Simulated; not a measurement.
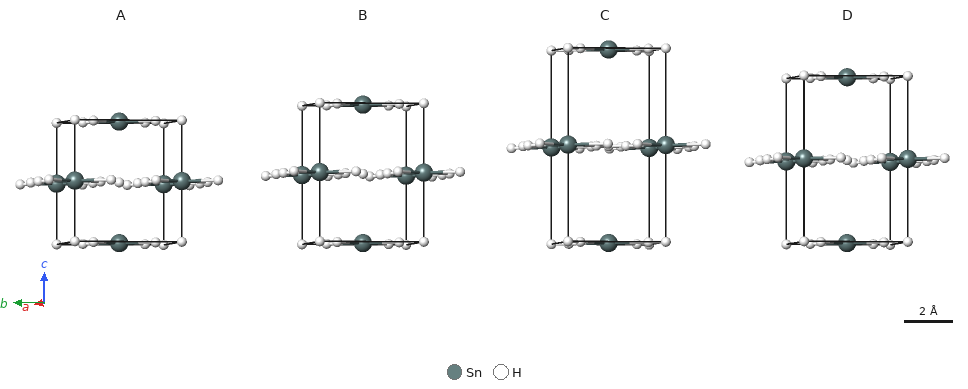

4 geometries from one relaxation of a crystal of SnH5 (a generated structure, set up in I4/mmm) (coarse preliminary run), in shuffled order. Style: ball-and-stick. Shown: the conventional cell (2 times the calculation's cell), from a free direction. Lengths and directions refer to the drawn axes.

These are results of DFT PBE, scalar-relativistic, plane waves, PAW, not measurements. Set-up: plane-wave cutoff 420 eV; k-point mesh 6 × 6 × 6; occupations gaussian; smearing width 0.1 eV; no spin polarisation; cell and atoms relaxed; force threshold 0.04 eV/Å; at most 70 steps.

### Order the frames from highest to lowest energy.

C, D, B, A. They are steps 0, 3, 6, 13, at +309 meV per atom, +28.4 meV per atom, +13.3 meV per atom relative to the last. The largest moves relative to the cell, 0.37 Å, are those of H atoms. Sn stays in place. Cell: a = b 4.177 → 4.570 Å (+9.4 %), c 8.152 → 5.118 Å (−37.2 %). Volume −24.9 %. Some distances before and after: H–H 0.898 → 1.355 Å, H–Sn 2.055 → 1.876 Å. The space group stays I4/mmm (No. 139). After 11 accepted moves (13 points after the start) the energy has fallen by 309 meV per atom. Largest force component: 2.4 eV/Å at the start, 0.0034 eV/Å at the end. The pressure goes from 8.02 to −0.05 GPa. The line search rejected the trial step at point 11 of the run, counted from 0. The SCF was repeated once at an unchanged geometry on a basis and grid sized afresh for the cell, which shifted the energy by 0.7 meV per atom at most. The run took 28 s on 1 thread of Arm Neoverse V2, with other jobs on the host, peak memory 0.35 GiB.
